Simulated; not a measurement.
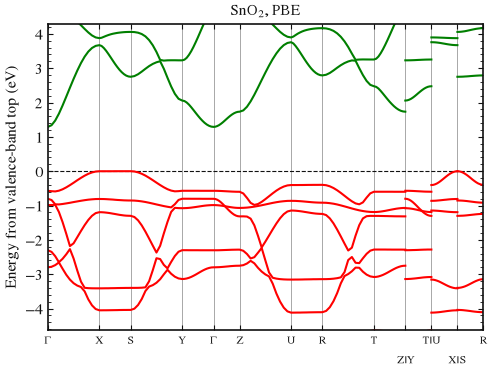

Band structure. Energies are counted from the top of the valence band.

**Which Bravais lattice do the labels of the path belong to?**

A primitive orthorhombic lattice: the path Γ–X–S–Y–Γ–Z–U–R–T–Z|Y–T|U–X|S–R runs through the special points of its Brillouin zone.

Structure: SnO₂, space group Pmmm, 3 atoms in the cell; a = 3.02 Å, b = 4.96 Å, c = 5.98 Å, α = 90.00°, β = 90.00°, γ = 90.00°.

Level of theory: PBE, built-in PAW, no spin polarisation, no spin-orbit coupling, 7×5×4 k mesh, 420 eV cutoff.

**Read off the fundamental gap and say whether it is direct.**

The bands leave a gap. The gap along this path is 1.29 eV and indirect, from the valence-band top at S to the conduction-band bottom at Γ; the smallest direct gap is 1.86 eV, at Γ.

**What are the direct gaps at X, Z and T?**

The direct gaps are 3.67 eV at X, 2.33 eV at Z and 3.07 eV at T.

LDA, GGA and most meta-GGA functionals understate gaps. The usual form of SnO2 is rutile. In reduced coordinates of the cell that was run, X is (0.5, 0, 0), S is (0.5, 0.5, 0), Y is (0, 0.5, 0), Z is (0, 0, 0.5), U is (0.5, 0, 0.5), R is (0.5, 0.5, 0.5) and T is (0, 0.5, 0.5).

Timing: the PBE band structure behind this (3 atoms in its input) took 8.2 s (wall time) on 2 threads of Arm Neoverse N1, with a peak memory of 0.39 GiB. Command: `dft run input.yaml --threads 2 --pin off --max-ram 5632MiB --backend cpu --events-out ev --progress --plain --runs-dir out`. The host was shared, so the time is rough. The program was a development build.
